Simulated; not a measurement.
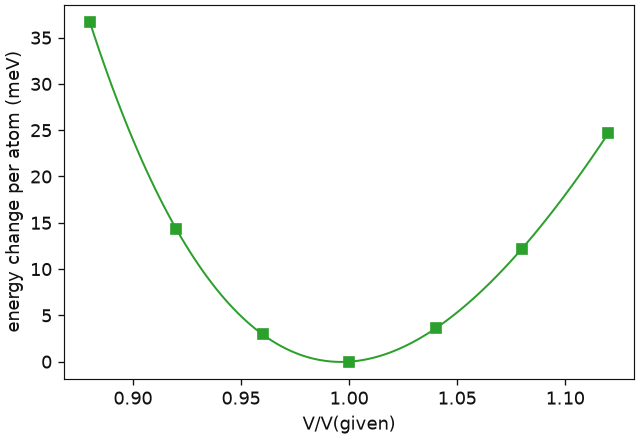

Plotted: energy change per atom against V/V(given) for Tl, space group Im-3m (No. 229).

Structure:
```cif
data_structure
_symmetry_space_group_name_H-M 'P 1'
_symmetry_Int_Tables_number 1
_cell_length_a 3.5287
_cell_length_b 3.5287
_cell_length_c 3.5287
_cell_angle_alpha 109.471
_cell_angle_beta 109.471
_cell_angle_gamma 109.471
_cell_volume 33.82
loop_
_atom_site_label
_atom_site_type_symbol
_atom_site_fract_x
_atom_site_fract_y
_atom_site_fract_z
_atom_site_occupancy
Tl1 Tl 0.00000 0.00000 0.00000 1
```

How it was computed, with an electronic-structure code: plane-wave DFT, scalar-relativistic PAW made under PBE with cores redone for the functional, no dispersion; the given relaxed cell is scaled uniformly, energy at zero smearing counts from the unscaled cell, pressure at the given Fermi-Dirac smearing is positive in compression. Level: RPBE, no spin polarisation.

```csv
setting,value
wave cutoff,420 eV
smearing width,0.1 eV
k mesh,12×12×12
```

V(given) is 33.82 Å³/atom.

From this curve and the settings, what does the calculation give for the pressure at the same points?

The pressure falls from 3.49 GPa at V/V(given) 0.88 to −1.63 GPa at 1.12, and changes sign near 1.00.

```
V/V(given)  pressure (GPa)
      0.88            3.49
      0.92            2.00
      0.96            0.86
      1.00           -0.02
      1.04           -0.71
      1.08           -1.23
      1.12           -1.63
```

Timing: 7 timed runs behind this (RPBE equation of state) took 0.77 to 1.6 s of wall time each (median 1.1 s), on 2 threads (processor not recorded). The program was a development build.
